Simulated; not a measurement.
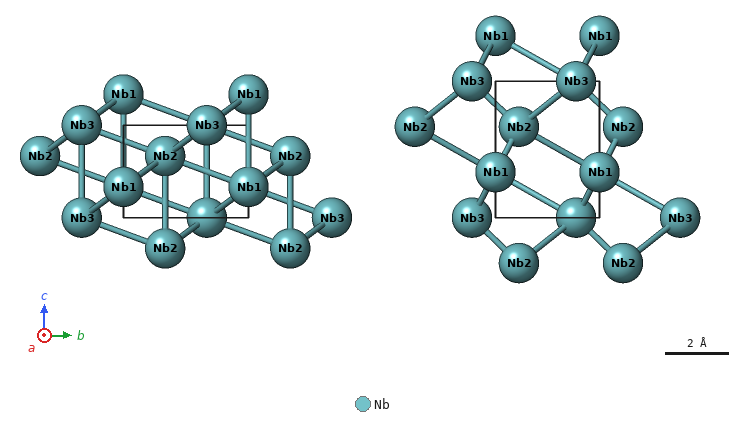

Two geometries of solid Nb (built on the trigonal selenium_152 type) (coarse preliminary run), drawn at one scale. One is the start of a relaxation, the other its converged end. A ball-and-stick model of the cell of the calculation, seen along the a axis.

The calculation used an electronic-structure code, DFT PBE, scalar-relativistic, plane waves, PAW. Set-up: plane-wave cutoff 420 eV; k-point mesh 6 × 6 × 4; occupations gaussian; smearing width 0.1 eV; no spin polarisation; cell and atoms relaxed; force threshold 0.04 eV/Å; at most 70 steps.

Which one is relaxed?

Answer. The left one is the relaxed one. Case: trigonal selenium type (P3_121, No. 152). The largest moves relative to the cell, 0.50 Å, are those of Nb1, Nb2 and Nb3. Nb2 goes along +b. Cell: a = b 3.845 → 4.622 Å (+20.2 %), c 4.363 → 2.956 Å (−32.2 %). Volume −2.1 %. Some distances before and after: Nb1–Nb1 4.363 → 2.956 Å, Nb1–Nb2 2.090 → 2.845 Å, Nb1–Nb2 (another image) 3.026 → 2.845 Å, Nb1–Nb2 (another image) 3.273 → 3.318 Å. Among the angles between lasting bonds that change: Nb2–Nb1–Nb3 103.1° → 71.3°, Nb2–Nb1–Nb2 78.9° → 108.7°, Nb2–Nb1–Nb3 99.0° → 71.3°. The space group (tolerance 0.01 Å) goes from P3_121 (No. 152) to R-3m (No. 166). Over 11 accepted moves (14 points after the start) the energy falls by 2362 meV per atom. Largest force component: 7.9 eV/Å at the start, 0.00075 eV/Å at the end. Pressure: 38.13 GPa at the start and −0.11 GPa at the end. The line search rejected the trial step at point 12 of the run, counted from 0. The SCF was repeated twice at an unchanged geometry on a basis and grid sized afresh for the cell, which shifted the energy by 10.0 meV per atom at most.

Timing: the PBE cell relaxation behind this (3 atoms in its input) took 87 s of wall time on one thread (processor not recorded). The program was a development build.
